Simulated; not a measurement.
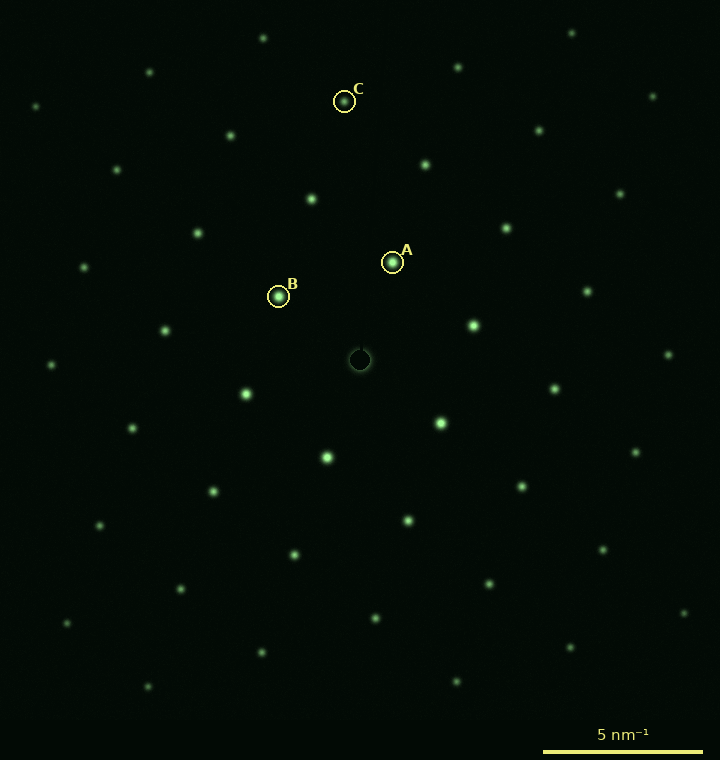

The pattern is a kinematic simulation for 200 kV electrons (no multiple scattering; isotropic B = 1 Å²). The zone axis points towards the electron source and the pattern is seen from the source side.

Na, space group Fm-3m (No. 225), a = 5.33 Å. Structure: the input geometry of an electronic-structure calculation (not necessarily at equilibrium); the starting structure was generated, so it need not be a known form of this composition.

Spot A is indexed -1 1 -1 and spot B -1 1 1.

Question: Give hkl for C.

Answer: C = 2A + B = -3 3 -1 (d = 1.223 Å).

Question: Give [uvw].

Answer: The cross product of A and B is parallel to [110]; every spot obeys hu + kv + lw = 0.

Question: What are the spacings of A and B and the angle between them?

Answer: d(A) = 3.077 Å, d(B) = 3.077 Å, and the angle is 70.5°.

Timing: the PBE single point behind this took 0.84 s of wall time on 2 threads (processor not recorded). The program was a development build.
